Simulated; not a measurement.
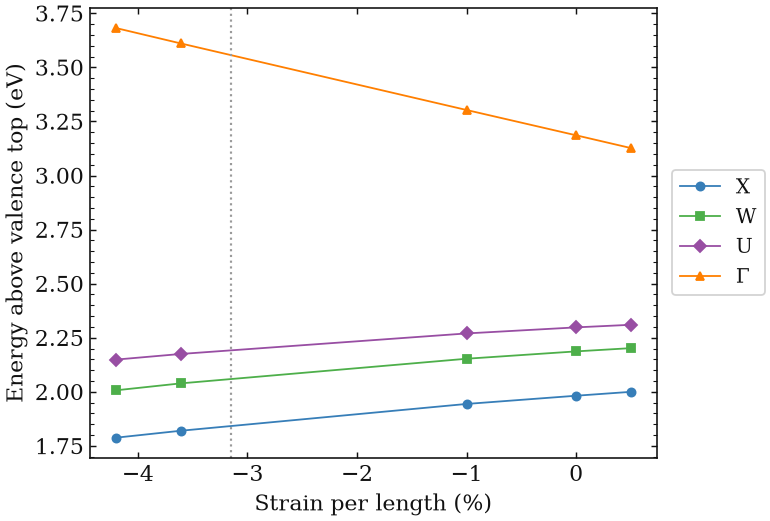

Lowest conduction level at each named k point, counted from the valence-band top at X. The names follow the standardised cell of this lattice; in reduced coordinates of the cell that was run, X is (−0.5, −0.5, 0), W is (−0.5, −0.25, 0.25) and U is (−0.375, −0.375, 0.25). One run is left out (dotted line).

System: zincblende LuAs, space group F-43m (No. 216), 2 atoms in the primitive cell, relaxed with r2SCAN; unstrained, cubic a = 6.311 Å. All lengths are scaled by the strain listed; symmetry fixes the atoms. Points keep the names and reduced coordinates of the unstrained primitive cell. Level of theory: r2SCAN, built-in PAW set, no spin polarisation, no spin-orbit coupling, 8×8×8 k mesh, 500 eV cutoff, fixed occupations.

```
 strain  X (eV)  W (eV)  U (eV)  Γ (eV)
 −4.2 %    1.79    2.01    2.15    3.68
−3.61 %    1.82    2.04    2.17    3.61
   −1 %    1.94    2.15    2.27    3.30
    0 %    1.98    2.19    2.30    3.19
 +0.5 %    2.00    2.20    2.31    3.13
```

**What does the missing run, at −3.15 %, give?**

Fits through the other points give 1.84 eV at X, 2.06 eV at W, 2.19 eV at U and 3.56 eV at Γ (straight lines). The run itself gives 1.84, 2.06, 2.19 and 3.56 eV, within 0.01 eV of the estimates.

**How fast do the levels move with strain?**

Straight lines through the points have slopes of +45 at X, +41 at W, +34 at U and −118 at Γ (meV for each 1 % of strain).

**Which of these conduction levels is lowest, and does that change?**

The lowest is the one at X, over the whole range, so among these points the gap stays direct.

Spin-orbit coupling is left out, which matters for Lu and As. The PAW data sets were made with another functional. LDA, GGA and most meta-GGA functionals understate gaps. Semilocal functionals put the filled 4f levels of Lu too high. The cell was built by a generator and needn't be a form met in nature.

Cost: 6 timed runs behind this (r2SCAN single point; inputs of 2 atoms) took 4 to 8.1 s of wall time each (median 4.4 s), on 4 threads of Arm Neoverse V2 (where recorded). Launch command of the longest: `dft run input.yaml --threads 4 --pin off --max-ram 3686MiB --backend cpu --events-out ev --progress --plain --runs-dir out`. Some hosts were shared, and the program was a development build.
